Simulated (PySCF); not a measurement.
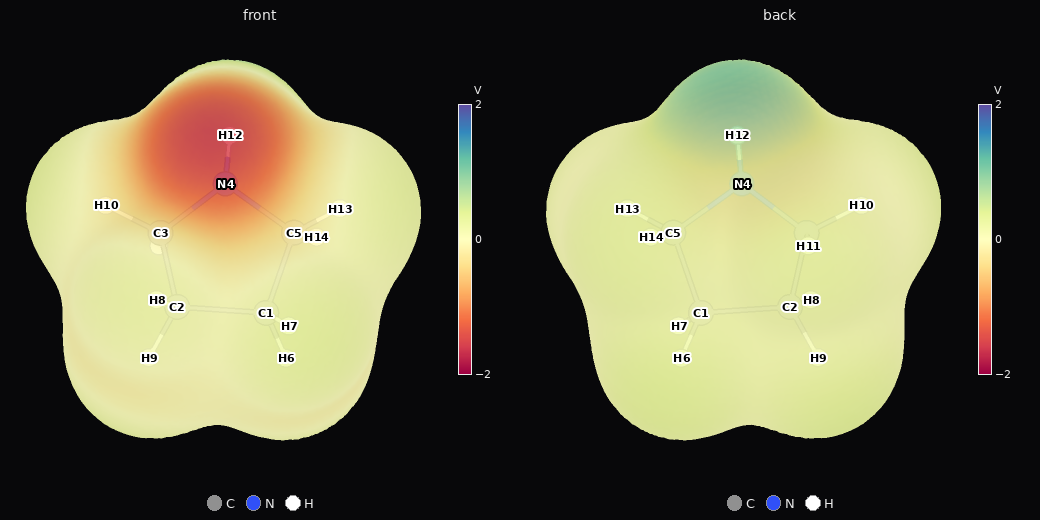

The picture shows: C4H9N (SMILES C1CCNC1). The molecular electrostatic potential painted on the density surface at 0.001 e/bohr³, seen from the front and from behind; the colour scale runs from red (negative) to blue (positive).

Geometry: GFN2-xTB, coordinate held.

These are results of PBE0/pcSseg-1, SCF density, gas phase, non-relativistic (PySCF), not measurements.

```xyz
14

C    -1.0116   -0.6359   -0.1959
C     0.4513   -1.0867   -0.3439
C     1.2495    0.0841    0.2285
N     0.4519    1.2218   -0.1846
C    -0.9263    0.8693    0.1143
H    -1.5112   -1.1653    0.6146
H    -1.5694   -0.8182   -1.1124
H     0.7003   -1.2114   -1.3964
H     0.6558   -2.0200    0.1772
H     2.2552    0.1574   -0.1886
H     1.3303   -0.0114    1.3257
H     0.7344    2.0863    0.2639
H    -1.5960    1.4653   -0.5090
H    -1.1890    1.0501    1.1700
```

Question: Where is the surface potential most negative and most positive?

Answer: The most negative region (about −1.5 V) lies over N4, the most positive (about +1.0 V) over H12. N4 is a likely acceptor of a hydrogen bond.

Cost: the PBE0/pcSseg-1 NMR shielding run behind this (14 atoms in its input) needed 6.8 s of wall time on one thread of AMD EPYC 9R45, with a peak memory of 0.61 GiB. The host was shared with other jobs, which can slow a run.
